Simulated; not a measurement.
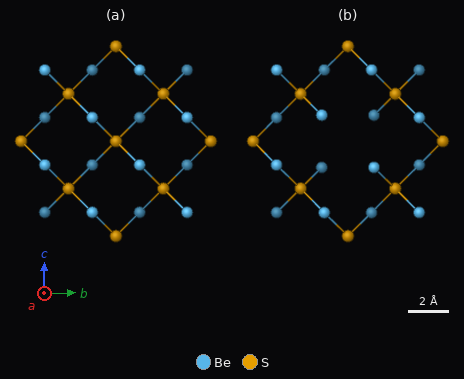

Left: perfect BeS. Right: the same region with one point defect, after relaxing the atoms in a supercell of 64 sites. Style: ball-and-stick. Shown: the atoms within 5.4 Å of one point, in a slice 3.4 Å thick across the line of sight, along the a axis.

Method: DFT, PBEsol, PAW, plane waves. Set-up: plane-wave cutoff 420 eV; k-point mesh 1 × 1 × 1; mesh shifted by (0.25, 0.25, 0.25); collinear spin. Fermi-Dirac smearing of 0.01 eV. A uniform background neutralises the charged cell. The axes drawn are those of the host's conventional cell.

What kind of defect was made?

A sulfur atom is taken out (a vacancy).

The charge state of the cell is +1.

What does the relaxation do around it?

Around the empty S site the host had 4 Be at 2.09 Å; after relaxation the nearest atoms are 4 Be at 2.30 to 2.32 Å. Of the host's atoms, a beryllium atom moves furthest from its site, by 0.22 Å. The cell's net moment is 1.00 μB.

Limits of the set-up: the cell is charged, on a uniform background, and energies carry no finite-size correction.

Time and hardware: a run of the PBEsol relaxation behind this (63 atoms in its input) took 3.6 s of wall time on one NVIDIA GB200 GPU, with 8 threads of Arm Neoverse V2. The machine was shared, and the program was a development build.
